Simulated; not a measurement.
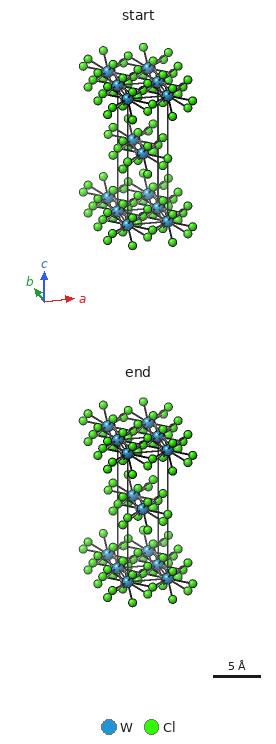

The structure of solid WCl₅ (a generated structure, set up in I4/mmm) before (top) and after (bottom) a relaxation, at one scale.

A ball-and-stick model of the conventional cell (2 times the calculation's cell), repeated 1 × 2 × 1 with one cell outlined, seen from a free direction. Lengths and directions refer to the drawn axes.

Theory: DFT PBE, scalar-relativistic, plane waves, PAW. Set-up: plane-wave cutoff 420 eV; k-point mesh 12 × 12 × 12; occupations gaussian; smearing width 0.1 eV; collinear spin; cell and atoms relaxed; force threshold 0.01 eV/Å; at most 80 steps.

Describe what moved and what it gained.

The largest moves relative to the cell, 0.028 Å, are those of Cl atoms. W stays in place. The drawn cell changes as follows: a = b 4.440 → 4.445 Å (+0.1 %), c 14.420 → 14.695 Å (+1.9 %); the volume changes by +2.1 %. The space group stays I4/mmm (No. 139). After 5 accepted moves (6 points after the start) the energy has fallen by 0.2 meV per atom. Largest force component: 0.025 eV/Å at the start, 0.00047 eV/Å at the end. Pressure: 0.22 GPa at the start and 0.01 GPa at the end. At 1 point the geometry stayed and the basis and grid were re-selected for the new cell (energy shift of less than 0.05 meV per atom at most each time).

Cost: the PBE cell relaxation behind this (6 atoms in its input) took 25 min of wall time on one thread of Intel Xeon at 2.5 GHz (Skylake/Cascade Lake), with a peak memory of 1.2 GiB. Command: `dft run input.yaml --threads 1 --pin off --max-ram 2560MiB --backend cpu --events-out ev --progress --plain --runs-dir out`. The host was shared with other jobs. The program was a development build.
